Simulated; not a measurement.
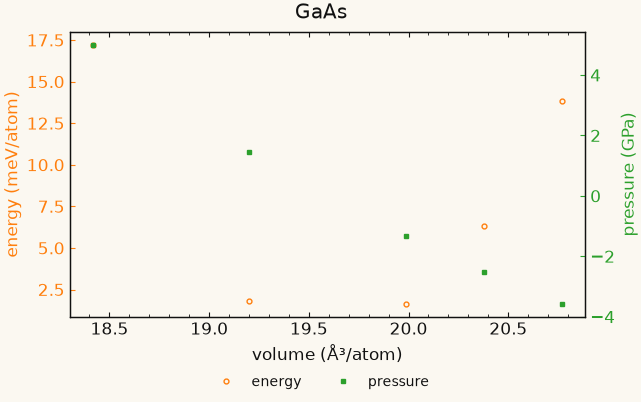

Plotted: energy and pressure against volume for GaAs, space group Fm-3m (No. 225) (cell built by us, not taken from a database).

The given structure:
```
Ga As
1.0
     0.00000    2.69589    2.69589
     2.69589    0.00000    2.69589
     2.69589    2.69589    0.00000
Ga As
1 1
Cartesian
  0.0000 0.0000 0.0000
  2.6959 2.6959 2.6959
```

Computed with an electronic-structure code: plane-wave DFT, no spin polarisation; energies at scaled volumes of the given cell, shape and fractions fixed, counted from the fit's minimum, third-order Birch-Murnaghan fit. Level: PBE.

k mesh 9×9×9; occupations Fermi–Dirac; smearing width 0.05 eV; potentials built-in PAW; wave cutoff 420 eV; density cutoff 1680 eV.

The points at volume 18.81 Å³/atom and 19.59 Å³/atom are left out of the plot. What values does the calculation give there?

```json
{"volume (Å³/atom)": "18.81", "energy (meV/atom)": "7.35", "pressure (GPa)": "3.12"}
{"volume (Å³/atom)": "19.59", "energy (meV/atom)": "0.01", "pressure (GPa)": "0.02"}
```

A run of the PBE equation of state behind this (2 atoms in its input) needed 9 s on one thread of Intel Xeon at 2.3 GHz. The host was shared, and the program was a development build.
